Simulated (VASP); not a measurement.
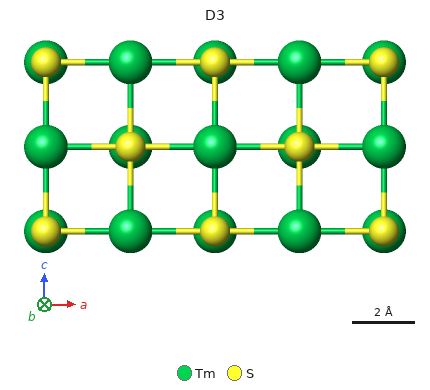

Crystalline TmS (a generated structure, set up in Fm-3m), relaxed (cell and atoms) with several dispersion corrections. The picture shows the result with D3. A ball-and-stick model of the conventional cell (4 times the calculation's cell), repeated 2 × 1 × 1 with one cell outlined, seen along the b axis. Lengths and directions refer to the drawn axes.

Computed with VASP 6.6.1: PBE, VASP PAW PBE potentials, recommended. Settings: plane-wave cutoff 600 eV; k-point mesh 6 × 6 × 6; occupations fermi-dirac; smearing width 0.05 eV; collinear spin.

```tsv
dispersion correction	volume (Å³/atom)	a (Å)
D3	20.957	5.514
rVV10	21.252	5.540
D4	20.852	5.505
D3(BJ)	20.720	5.493
D2	18.762	5.314
dDsC	21.038	5.521
none	?	?
```

Question: Fill in the missing row.

Answer: With none the volume is the largest of the series, above rVV10 (21.252). The calculation gives 21.675 Å³/atom (a = 5.576 Å). In order of volume: D2 < D3(BJ) < D4 < D3 < dDsC < rVV10 < none; the spread is 15.5 %.

Timing: 7 timed runs behind this (inputs of 2 atoms) needed 6.6 to 25 min of wall time each (median 16 min), on one MPI rank of Intel Xeon Platinum 8375C (Ice Lake). Of these: PBE+D3(BJ) cell relaxation, 6.6 min; PBE+D4 cell relaxation, 25 min. Each time covers all that its run computed. The hosts were shared, so the times are rough.
